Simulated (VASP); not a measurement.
```yaml
crystal:
  lattice:
    - [2.34715, 0.00000, 0.00000]
    - [-1.17358, 2.03269, 0.00000]
    - [0.00000, 0.00000, 23.80000]
  atoms:
    - { symbol: Co, position: [0.00000, 0.00000, 0.29412] }
```

Spin-polarised.

Computed with Kohn-Sham DFT of a periodic cell, PBE, VASP PAW PBE potentials, recommended in VASP 6.6.1.

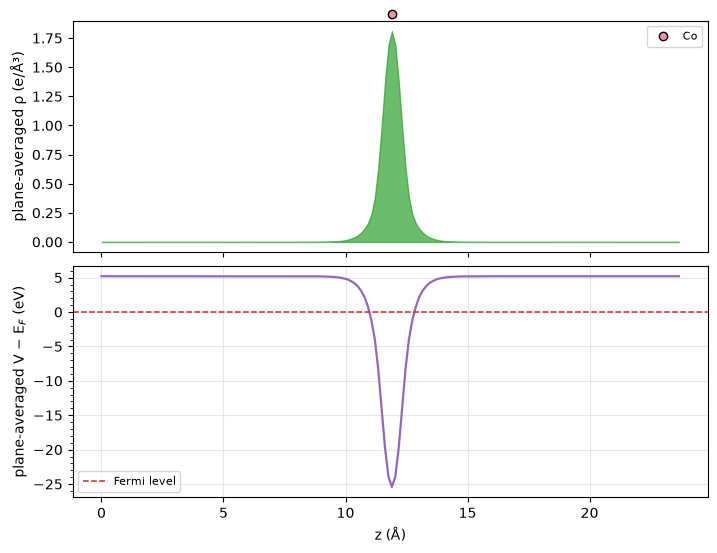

Co. Plane average of the electrostatic potential (local pseudopotential plus Hartree) felt by an electron and of the valence pseudo-density across the slab. Circles mark the heights of the atoms.

### How far above the Fermi level of the calculation is the vacuum level?

5.2 eV.

### How thick is the slab, and how wide the vacuum?

The outermost nuclei are 0.0 Å apart, in 1 atomic plane; the rest of the cell's height, 23.8 Å, is vacuum.

The VASP run behind this took 39 s of wall time on one MPI rank of AMD EPYC 9R45 (Zen 5). Command: `mpirun -np 1 vasp_std > vasp.out`. The host was shared with other jobs.
